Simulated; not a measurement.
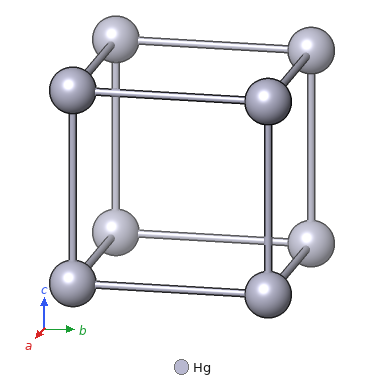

System: Hg, space group Pm-3m (No. 221). The picture shows the conventional cell.

The given structure:
```xyz
1
Lattice="3.0944 0.0000 0.0000 0.0000 3.0944 0.0000 0.0000 0.0000 3.0944" Properties=species:S:1:pos:R:3 pbc="T T T"
Hg    0.0000    0.0000    0.0000
```

Input of one of the runs behind the figure:
```
crystal:
  lattice:
    - [3.0525463574, 0.0, 0.0]
    - [0.0, 3.0525463574, 0.0]
    - [0.0, 0.0, 3.0525463574]
  atoms:
    - { symbol: Hg, position: [0.0, 0.0, 0.0] }
hamiltonian:
  xc: pbe
  pseudopotentials:
    kind: paw
    paw:
      Hg: "pseudopotentials/Hg.paw"
basis:
  ecutwfc: 420
  fft_grid_basis: typed
kpoints:
  mp_grid: { grid: [11, 11, 11], shift: [0, 0, 0] }
magnetization:
  spin_polarized: false
scf:
  occupations: { method: fermi_dirac, width: 0.1 }
  lower_state_search: "off"
output:
  stress: true
```

Method: plane-wave DFT, scalar-relativistic PAW made under PBE with cores redone for the functional, no dispersion; the given relaxed cell is scaled uniformly, energy at zero smearing counts from the unscaled cell, pressure at the given Fermi-Dirac smearing is positive in compression. Level: PBE, no spin polarisation.

| setting | value |
| --- | --- |
| wave cutoff | 420 eV |
| smearing width | 0.1 eV |
| k mesh | 11×11×11 |

V(given) is 29.63 Å³/atom.

Predict the energy change per atom and pressure against V/V(given). The V/V(given) takes the values 0.88, 0.92, 0.96, 1.00, 1.04, 1.08, 1.12.

A third-order Birch–Murnaghan fit gives V0 = 29.68 Å³/atom, B0 = 14.4 GPa. The energy change per atom is 30.78 meV at V/V(given) 0.88 and 12.00 meV at 1.12; the lowest computed point is at V/V(given) 1.00 (0.00 meV), and no other minimum shows. The pressure falls from 3.51 GPa at V/V(given) 0.88 to −0.89 GPa at 1.12, and changes sign near 1.00.

| V/V(given) | energy change per atom (meV) | pressure (GPa) |
| --- | --- | --- |
| 0.88 | 30.78 | 3.51 |
| 0.92 | 11.60 | 1.86 |
| 0.96 | 2.53 | 0.75 |
| 1.00 | 0.00 | 0.04 |
| 1.04 | 1.37 | −0.43 |
| 1.08 | 5.74 | −0.74 |
| 1.12 | 12.00 | −0.89 |

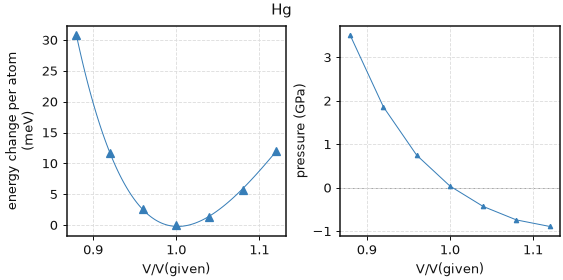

Run times: 7 timed runs behind this (PBE equation of state) needed 1.4 to 2.1 s of wall time each (median 1.7 s), on one thread (processor not recorded). The program was a development build.
